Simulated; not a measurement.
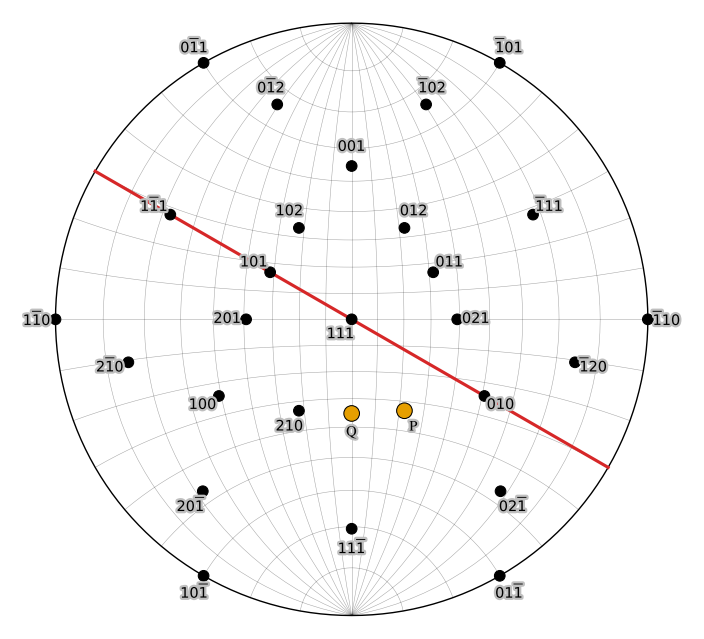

Stereographic projection of plane normals (upper hemisphere) centred on (1 1 1). Crystal: ZrO2, the input geometry of an electronic-structure calculation (not necessarily at equilibrium); the starting structure was generated, so it need not be a known form of this composition. Symmetry computed with spglib at a tolerance of 0.002 Å; standard conventional cell.

a = 5.089 Å, b = 5.089 Å, c = 5.089 Å, α = 90.00°, β = 90.00°, γ = 90.00°.

Question: Index the poles marked P, Q.

Answer: P is (1 2 0), 39.2° from the centre; Q is (1 1 0), 35.3° from the centre.

Question: Which zone does the coloured great circle trace?

Answer: The zone [1 0 −1]: its poles satisfy h − l = 0.

Question: What is the angle between the normals of (1 −1 0) and (1 1 −1), and what are their d_hkl = 1/|g|?

Answer: 90.0°; d = 3.599 Å and 2.938 Å.

The calculation behind this (3 atoms in its input) took 3.2 s (wall time) on 2 threads of Arm Neoverse V2. The host was shared, and the program was a development build.
